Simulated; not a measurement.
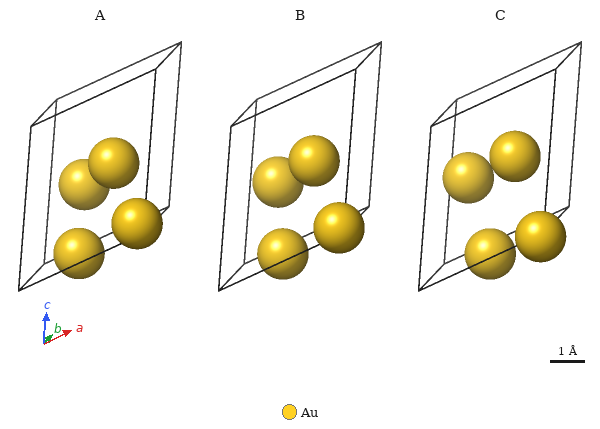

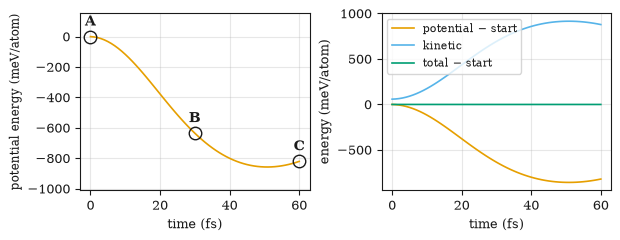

Molecular dynamics of a 4-atom cell of Au, 60 fs long. Frames (A at 0 fs, B at 30 fs, C at 60 fs) and the history of the run. The picture is a spheres-only view of the simulation cell, seen slightly off an axis.

Theory: DFT, PAW plane waves, PBE. Set-up: plane-wave cutoff 420 eV; k-point mesh 4 × 4 × 4; cold smearing 0.15 eV; constant energy (NVE); velocities drawn for 600 K; time step 1 fs.

Question: What do the frames and curves show?

Answer: Root-mean-square distances from the starting positions over the second half, with the common drift of all atoms taken out: Au 0.30 Å. The run lasts only 60 fs, too short to tell vibration from diffusion. Over the second half the temperature averages 8857 K (spread ±667 K). The starting point lies high in potential energy, and that energy turns into motion. The potential energy in the second half lies on average 801 meV per atom below the first frame. The first frame is far from relaxed (forces up to 8.2 eV/Å), so much of the motion is the structure settling.

Limits of the set-up: the k-point mesh may be coarse for a cell with partly filled bands.

Cost: 2.7 min on 2 threads of Arm Neoverse V1, with other jobs on the host, peak memory 0.41 GiB.
